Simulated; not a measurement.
## Ir: geometry relaxation (part 2 of 2)

The same run, continued: Ir (P6₃/mmc, 2 atoms in the cell); DFT, PBEsol, PAW with the program's default frozen-core files, scalar-relativistic, no spin polarisation; cutoff 420 eV, 18×18×10 k-mesh, Fermi–Dirac smearing of 0.05 eV. The structure was built on a prototype by a generator; it need not be a known phase. It belongs to a series of runs on one base structure; here: bulk cell relaxed.

Geometry of the input (Å; fractional positions):
```
2.7162  0.0000  0.0000
-1.3581  2.3523  0.0000
0.0000  0.0000  4.4002
Ir 0.3333  0.6667  0.2500
Ir 0.6667  0.3333  0.7500
```

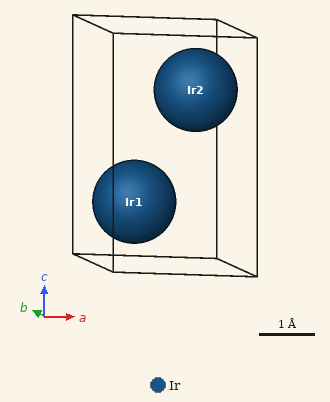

**Figure 1.** The geometry at step 2 of the log (spheres-only view of the cell of the calculation, seen slightly off an axis; atoms are numbered from 1 in the order of the input).

The program's output, continued
```
SCF iter   1: F=—  HF=-23597.923826 eV  |F-HF|=—  |Δ(HF+E_count)|=         —  Δρ=3.35e-4  dr2=1.80e-5  ethr=3.92e-8  ⟨swp⟩=3.6  Hψ=27667  notcnv=0
preconditioner: auto → none  [metal: Δε(μ)=0.019 eV  Ē_g=8.102 eV  σ=0.050 eV  W_gap=0.09  n_scr=8 (ndim 8)  ℏωp=29.7 eV  f_vac=0.000  D(μ)=2.05/eV (n_scr^D=22)]
SCF iter   2: F=—  HF=-23597.923847 eV  |F-HF|=—  |Δ(HF+E_count)|=   2.09e-5  Δρ=1.45e-4  dr2=1.95e-6  ethr=3.92e-8  ⟨swp⟩=2.0  Hψ=6578  notcnv=0
SCF iter   3: F=—  HF=-23597.923844 eV  |F-HF|=—  |Δ(HF+E_count)|=   2.76e-6  Δρ=2.84e-5  dr2=8.64e-8  ethr=5.74e-9  ⟨swp⟩=1.0  Hψ=4724  notcnv=0
SCF iter   4: F=—  HF=-23597.923844 eV  |F-HF|=—  |Δ(HF+E_count)|=   4.72e-8  Δρ=2.29e-6  dr2=4.23e-10  ethr=2.54e-10  ⟨swp⟩=2.3  Hψ=6745  notcnv=0
iter 5 did not close the SCF: its close was put off for the readings that it lacked (scf_convergence_deferred on its scf_iter line)
SCF iter   5: F=-23597.923844 eV  HF=-23597.923844 eV  |F-HF|=0.00e0  |Δ(HF+E_count)|=  3.82e-10  Δρ=3.16e-7  dr2=7.25e-12  ethr=1.24e-12  ⟨swp⟩=2.4  Hψ=7953  notcnv=0
SCF iter   6: F=-23597.923844 eV  HF=-23597.923844 eV  |F-HF|=1.46e-11  |Δ(HF+E_count)|=  7.28e-12  Δρ=4.35e-8  dr2=2.60e-13  ethr=1.00e-12  ⟨swp⟩=3.4  Hψ=18078  notcnv=0
SCF 3 converged in 6 iterations: F = -23597.923844 eV  dr2 = 2.60e-13
relax step   3: F+E_penalty+E_count = -23597.92384448 eV  Δ(F+E_penalty+E_count) = -4.956e-4 eV  max|allowed force component| = 7.864e-17 eV/Å  Δτ_max = 0.0000 Å  P = -0.026 GPa  Ω = 28.227 Å³  energy of the carried Pulay correction = -4.935e-5 eV  (6 SCF iters, accepted)
Initial wavefunctions: pseudopotential atomic-orbital guess (no wavefunctions were taken with the density)
iter 1 solved again at ethr=5.89e-9 eV; its pass at ethr=3.10e-3 eV (dr2=2.00e-6 eV) is discarded
SCF iter   1: F=—  HF=-23597.923875 eV  |F-HF|=—  |Δ(HF+E_count)|=         —  Δρ=1.22e-5  dr2=7.30e-9  ethr=5.89e-9  ⟨swp⟩=3.3  Hψ=32461  notcnv=0
preconditioner: auto → none  [metal: Δε(μ)=0.019 eV  Ē_g=8.101 eV  σ=0.050 eV  W_gap=0.09  n_scr=8 (ndim 8)  ℏωp=29.7 eV  f_vac=0.000  D(μ)=2.05/eV (n_scr^D=22)]
SCF iter   2: F=—  HF=-23597.923894 eV  |F-HF|=—  |Δ(HF+E_count)|=   1.95e-5  Δρ=5.76e-6  dr2=1.41e-9  ethr=2.15e-11  ⟨swp⟩=2.3  Hψ=8626  notcnv=0
SCF iter   3: F=—  HF=-23597.923894 eV  |F-HF|=—  |Δ(HF+E_count)|=  9.46e-11  Δρ=8.18e-7  dr2=6.42e-11  ethr=4.15e-12  ⟨swp⟩=2.6  Hψ=7235  notcnv=0
iter 4 did not close the SCF: its close was put off for the readings that it lacked (scf_convergence_deferred on its scf_iter line)
SCF iter   4: F=-23597.923894 eV  HF=-23597.923894 eV  |F-HF|=3.64e-12  |Δ(HF+E_count)|=  1.46e-11  Δρ=1.63e-7  dr2=2.23e-12  ethr=1.00e-12  ⟨swp⟩=1.0  Hψ=4696  notcnv=0
iter 5 did not close the SCF: its close was put off for the readings that it lacked (scf_convergence_deferred on its scf_iter line)
SCF iter   5: F=-23597.923894 eV  HF=-23597.923894 eV  |F-HF|=7.28e-12  |Δ(HF+E_count)|=  3.64e-12  Δρ=2.29e-8  dr2=1.04e-13  ethr=1.00e-12  ⟨swp⟩=1.0  Hψ=4662  notcnv=0
iter 6 did not close the SCF: its close was put off for the readings that it lacked (scf_convergence_deferred on its scf_iter line)
SCF iter   6: F=-23597.923894 eV  HF=-23597.923894 eV  |F-HF|=3.64e-12  |Δ(HF+E_count)|=    0.00e0  Δρ=8.16e-9  dr2=1.17e-14  ethr=1.00e-12  ⟨swp⟩=1.0  Hψ=4662  notcnv=0
iter 7 did not close the SCF: its close was put off for the readings that it lacked (scf_convergence_deferred on its scf_iter line)
SCF iter   7: F=-23597.923894 eV  HF=-23597.923894 eV  |F-HF|=7.28e-12  |Δ(HF+E_count)|=  1.09e-11  Δρ=2.39e-9  dr2=9.09e-16  ethr=1.00e-12  ⟨swp⟩=1.0  Hψ=4662  notcnv=0
SCF iter   8: F=-23597.923894 eV  HF=-23597.923894 eV  |F-HF|=1.46e-11  |Δ(HF+E_count)|=  3.64e-12  Δρ=1.72e-10  dr2=3.09e-18  ethr=1.00e-12  ⟨swp⟩=1.6  Hψ=10624  notcnv=0
SCF 4 converged in 8 iterations: F = -23597.923894 eV  dr2 = 3.09e-18
relax step   4: F+E_penalty+E_count = -23597.92389413 eV  Δ(F+E_penalty+E_count) = -4.965e-5 eV  max|allowed force component| = 9.252e-17 eV/Å  Δτ_max = 0.0000 Å  P = -0.030 GPa  Ω = 28.227 Å³  stress off target by 4.19e-2 GPa  SCF on the basis re-selected at this cell (its energy is not comparable with the rows above)  (8 SCF iters)
basis re-selected at this cell: Δ(F+E_penalty+E_count) = -4.965e-5 eV, ΔP = -0.004 GPa vs the last step (what re-selecting the basis moved, of the pressure what is left beyond the Pulay correction that the steps carried, after the strain that the cell walked since its last selection, with what the two solves' SCF thresholds leave and, on support functions, any second-order correction that the steps lacked; it is no measure of the basis error at this ecutwfc). This SCF's stress stands 4.19e-2 GPa from its target on what of the cell is left free (relax.cell.stress_tol is 5.00e-2 GPa) and its largest allowed force component is 9.25e-17 eV/Å (relax.f_tol is 5.00e-3 eV/Å): within both
SCF converged after 8 iterations
Free energy (F): -23597.923894 eV
Harris-Foulkes:  -23597.923894 eV  (|F-HF|=1.46e-11)
Internal energy: -23597.906638 eV  (E = F + TS)
E sigma→0 (E₀):  -23597.915266 eV
Entropy (-TS):   -0.017256 eV (-8.628 meV/atom)
Fermi energy:    25.863592 eV
--- Per-component energies (eV) ---
  E_band       = -168.101102
  E_kinetic    = 1246.922896
  E_local      = -2127.883152  (includes V_loc(G=0)·N_el)
  E_nonlocal   = 151.649022
  E_hartree    = 814.944257
  E_xc         = -533.201908
  E_vxc        = -599.659055  (∫ρ·V_xc dr)
  E_paw        = -18177.467226  (= ΣΔE_a)
  E_vpaw       = -469.019430  (= ΣTr[D̂ρ^β])
  E_aug_tail   = 0.000103  (compensation charges beyond the density's cutoff)
  E_ewald      = -4973.401200
  E_core_change = 0.530570  (= ΣΔE_core)
  E_smearing   = -0.017256  (= −TS)
  E_closure    = 0.000000  (closes the sum)
  Σ components = -23597.923894   (vs F -23597.923894, Δ=0.00e0)
--- Forces (eV/Å), atoms counted from 1 ---
  atom   1  Ir     0.00000000    -0.00000000    -0.00000000
  atom   2  Ir     0.00000000     0.00000000     0.00000000
  max |Σ_I F_I| component: 4.63e-17 eV/Å
--- Stress (GPa, compression-positive) ---
       -0.041884       0.000000       0.000000
        0.000000      -0.041884       0.000000
        0.000000       0.000000      -0.006353
  P = ⅓ Tr σ = -0.0300 GPa (-0.300 kbar)
--- Band table (eV; the first three rows and the last of 222) ---
  k-point 0: bands = ["-67.1532", "-67.0840", "-24.4230", "-23.7154", "-23.7154", "-23.6088", "-23.5979", "-23.5979", "14.5231", "17.5867", "21.8652", "21.9622", "21.9622", "22.6310", "22.6310", "23.4423", "23.4423", "24.9652", "26.1343", "26.1343", "32.9376"]
  k-point 1: bands = ["-67.1515", "-67.0857", "-24.4039", "-23.7125", "-23.7125", "-23.6296", "-23.6008", "-23.6008", "14.6375", "17.5947", "21.8107", "21.9080", "21.9080", "22.5703", "22.5703", "23.5867", "23.5867", "24.5378", "26.1333", "26.1333", "33.5280"]
  k-point 2: bands = ["-67.1466", "-67.0907", "-24.3482", "-23.7042", "-23.7042", "-23.6897", "-23.6092", "-23.6092", "14.9711", "17.5979", "21.6639", "21.8072", "21.8072", "22.4105", "22.4105", "23.5668", "23.9495", "23.9495", "26.1038", "26.1038", "34.9977"]
  k-point 221: bands = ["-67.0703", "-67.0703", "-24.2464", "-24.2464", "-24.0729", "-24.0729", "-23.7559", "-23.7559", "19.4602", "19.4602", "20.3166", "20.3166", "21.6398", "21.6398", "23.4121", "23.4121", "26.1611", "26.1611", "33.0044", "33.0044", "33.6626"]
--- Relaxed structure (3 steps of the walk, 2 accepted, 1 SCFs on fresh bases) ---
  F+E_penalty+E_count = -23597.92389413 eV   max|allowed force component| = 9.252e-17 eV/Å   (the final SCF, on the basis selected at the relaxed cell)
  cell:  # Å, volume = 28.2274 Å³
    - [2.7192496414918166, 0.0, 1.720383506283317e-34]
    - [-1.3596248207459083, 2.3549392687636406, 1.2625471572020606e-19]
    - [2.7870212802067394e-34, 2.3617394891071984e-19, 4.408011515239078]
  atoms:
    - { symbol: Ir, position: [0.3333333333333333, 0.6666666666666666, 0.25] }
    - { symbol: Ir, position: [0.6666666666666666, 0.3333333333333333, 0.7499999999999999] }
```

File v_z.tsv
```
# z_ang	v_es[eV]	v_tot[eV]
# format = dft-planar-average/11
# xc	pbesol
# density_cutoff_ev	1680
# datasets	Ir=:simpson_from_first_knot:soft:shift=-882491
# lattice	2.719249641	0.000000000	0.000000000
# lattice	-1.359624821	2.354939269	0.000000000
# lattice	0.000000000	0.000000000	4.408011515
# sites	2
# site	77	-0.000000000	1.569959513	1.102002879
# site	77	1.359624821	0.784979756	3.306008636
0.000000	2.373262e1	1.201732e1
0.146934	2.281572e1	1.088309e1
0.293867	1.996877e1	7.367363e0
0.440801	1.560406e1	1.925567e0
0.587735	1.074557e1	-4.233094e0
0.734669	6.337882e0	-9.867355e0
0.881602	3.017357e0	-1.408266e1
1.028536	1.221991e0	-1.632426e1
1.175470	1.221991e0	-1.632426e1
1.322403	3.017357e0	-1.408266e1
1.469337	6.337882e0	-9.867355e0
1.616271	1.074557e1	-4.233094e0
1.763205	1.560406e1	1.925567e0
1.910138	1.996877e1	7.367363e0
2.057072	2.281572e1	1.088309e1
2.204006	2.373262e1	1.201732e1
2.350939	2.281572e1	1.088309e1
2.497873	1.996877e1	7.367363e0
2.644807	1.560406e1	1.925567e0
2.791741	1.074557e1	-4.233094e0
2.938674	6.337882e0	-9.867355e0
3.085608	3.017357e0	-1.408266e1
3.232542	1.221991e0	-1.632426e1
3.379475	1.221991e0	-1.632426e1
3.526409	3.017357e0	-1.408266e1
3.673343	6.337882e0	-9.867355e0
3.820277	1.074557e1	-4.233094e0
3.967210	1.560406e1	1.925567e0
4.114144	1.996877e1	7.367363e0
4.261078	2.281572e1	1.088309e1
```

Trajectory as extended XYZ (Å, eV, eV/Å), 4 frames, from step=1 to step=4
```
2
Lattice="2.7162 0.0000 0.0000 -1.3581 2.3523 0.0000 0.0000 0.0000 4.4002" Properties=species:S:1:pos:R:3:forces:R:3 step=1 energy=-23597.92335 pressure_GPa=1.53
Ir    0.0000    1.5682    1.1001    0.0000   0.0000   0.0000
Ir    1.3581    0.7841    3.3002    0.0000   0.0000   0.0000
2
Lattice="2.7254 0.0000 0.0000 -1.3627 2.3603 0.0000 0.0000 0.0000 4.4204" Properties=species:S:1:pos:R:3:forces:R:3 step=2 energy=-23597.92190 pressure_GPa=-2.79 accepted=F
Ir    0.0000    1.5735    1.1051    0.0000   0.0000   0.0000
Ir    1.3627    0.7868    3.3153    0.0000   0.0000   0.0000
2
Lattice="2.7193 0.0000 0.0000 -1.3596 2.3549 0.0000 0.0000 0.0000 4.4080" Properties=species:S:1:pos:R:3:forces:R:3 step=3 energy=-23597.92384 pressure_GPa=-0.03
Ir    0.0000    1.5700    1.1020    0.0000   0.0000   0.0000
Ir    1.3596    0.7850    3.3060    0.0000   0.0000   0.0000
2
Lattice="2.7193 0.0000 0.0000 -1.3596 2.3549 0.0000 0.0000 0.0000 4.4080" Properties=species:S:1:pos:R:3:forces:R:3 step=4 energy=-23597.92389 pressure_GPa=-0.03
Ir    0.0000    1.5700    1.1020    0.0000   0.0000   0.0000
Ir    1.3596    0.7850    3.3060    0.0000   0.0000   0.0000
```

Summary

- outcome: converged
- space group (tolerance 0.01 Å): P6₃/mmc (194)
- electrons treated: 34
- free energy: −23597.9239 eV
- Fermi energy: 25.864 eV
- pressure: −0.03 GPa
- final volume: 28.23 Å³
- largest force (length of the vector) at the end: under 0.001 eV/Å
- final cell: a = 2.719 Å, b = 2.719 Å, c = 4.408 Å, α = 90.00°, β = 90.00°, γ = 120.00°
- hardware: 2 threads of Arm Neoverse V2, 24 GiB of memory available, shared host
- wall time: 9.5 s (CPU time 19 s)
- peak memory: 0.4 GiB

Remarks

Spin–orbit coupling is left out, which matters for Ir.
